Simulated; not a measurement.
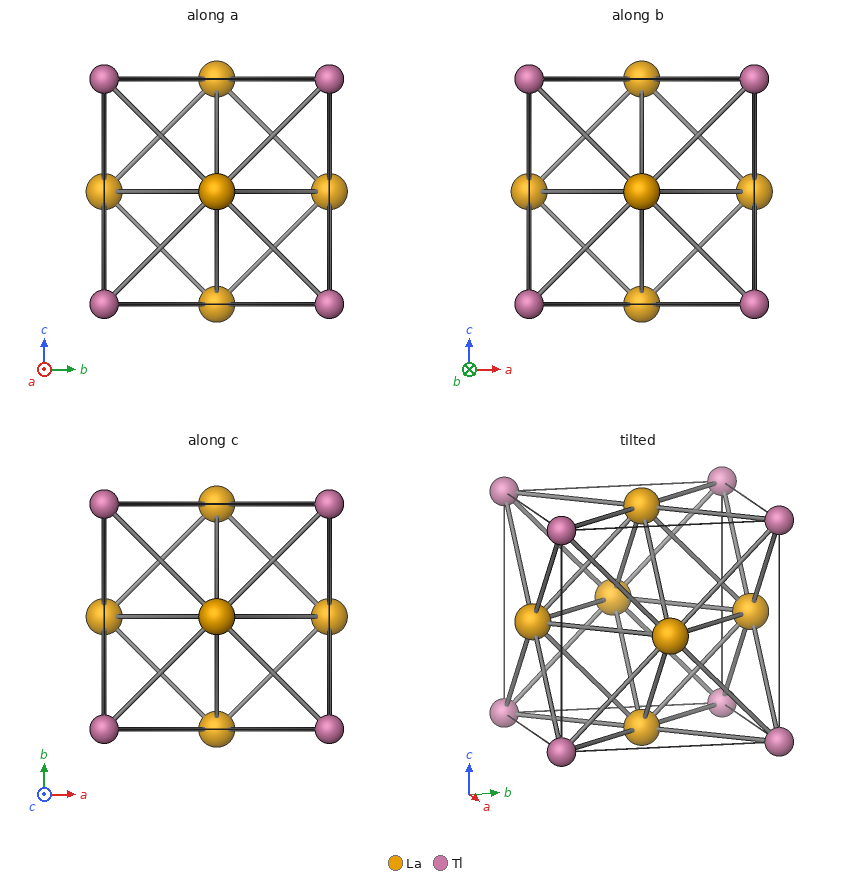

The image is a ball-and-stick drawing of a crystal, viewed along the a axis, along the b axis, along the c axis and slightly off an axis. The lines enclose the conventional unit cell; boundary atoms appear with their images.

Lattice parameters: a = 5.077 Å, b = 5.077 Å, c = 5.077 Å, α = 90.00°, β = 90.00°, γ = 90.00°. Put a along x and b in the xy plane.

Set out the cell and atoms as a POSCAR file.

Answer.
```
La Tl
1.0
     5.077    0.000    0.000
     0.000    5.077    0.000
     0.000    0.000    5.077
La Tl
3 1
Direct
  0.0000 0.5000 0.5000
  0.5000 0.5000 0.0000
  0.5000 0.0000 0.5000
  0.0000 0.0000 0.0000
```

The structure was taken from a structure type filled with these elements by a generator (whether the compound takes this form wasn't checked). Earlier steps of the study, as a rule a relaxation of our own, may have changed the cell and positions, so they can lie some per cent off the listed ones. It was run through an electronic-structure code as a DFT input.

The PBE single point behind this (32 atoms in its input) needed 5.5 s of wall time on 8 threads of Arm Neoverse V1, with a peak memory of 1.8 GiB. The host was shared, so the time is rough. The program was a development build.
